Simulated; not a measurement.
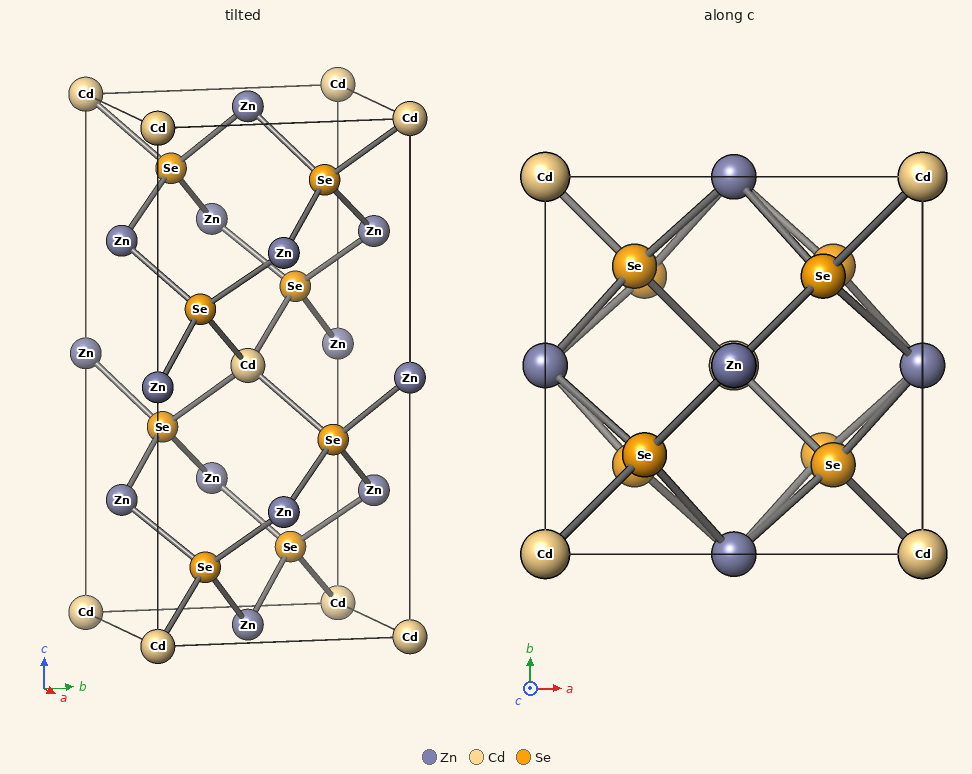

Shown here is a ball-and-stick view of the crystal, taken slightly off an axis and along the c axis. Lines trace the edges of the conventional unit cell. Cell: a = 5.85 Å, b = 5.85 Å, c = 11.67 Å, α = 90.00°, β = 90.00°, γ = 90.00°.

Origin of the cell: a structure type filled with these elements by a generator (whether the compound takes this form wasn't checked). Earlier steps of the study may have refined or changed the cell and positions. The program was used for an electronic-structure calculation on it.

### Give a description of the structure.

The solid is Zn3CdSe4. The symmetry is that of I-42m (No. 121), on a body-centred tetragonal lattice. Cell content: 6 Zn, 2 Cd, 8 Se, that is 2 formula units. Each Zn is bonded to four Se in a tetrahedral arrangement at about 2.5 Å. Cd is linked to four Se in a tetrahedral arrangement at about 2.7 Å. The Se atoms are each bonded to three Zn and one Cd in a distorted tetrahedral arrangement (about 2.5 Å to Zn, 2.7 Å to Cd). The bonds build a three-dimensional framework.

Theory: DFT LDA, scalar-relativistic, plane waves, PAW. Numerical settings: a 420 eV plane-wave basis, k-points about 0.19 Å⁻¹ apart, Gaussian smearing of 0.02 eV, no spin polarisation.

### What does the calculation say: metal or gapped?

A semiconductor at this level, with a gap of 0.67 eV, direct.

### Give the Bader charge of each element.

Zn +0.68 e; Cd +0.64 e; Se -0.67 e.

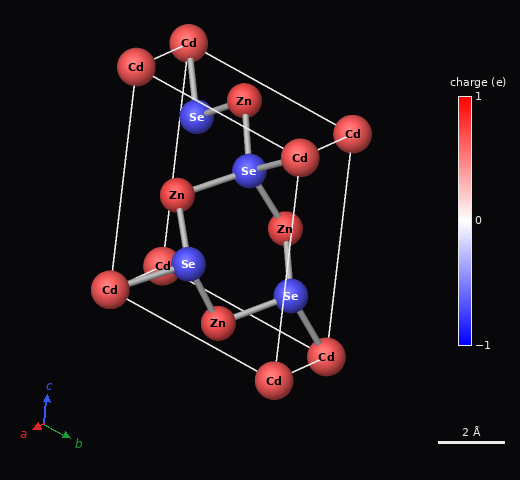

The atoms coloured by those charges. The run's cell of 8 atoms is drawn in a reduced setting, so axes and origin can differ from the first picture.

### Are forces and stress small enough to call this relaxed?

No. The largest force is 0.02 eV/Å. The pressure is -4.9 GPa, so the cell would contract.

Cost: the LDA single point behind this (8 atoms in its input) needed 11 min (wall time) on one thread of Arm Neoverse V2, with a peak memory of 1.6 GiB. The command was `dft run input.yaml --threads 1 --pin off --max-ram 2560MiB --backend cpu --events-out ev --progress --plain --runs-dir out`. The host was shared, so the time is rough. The program was a development build.
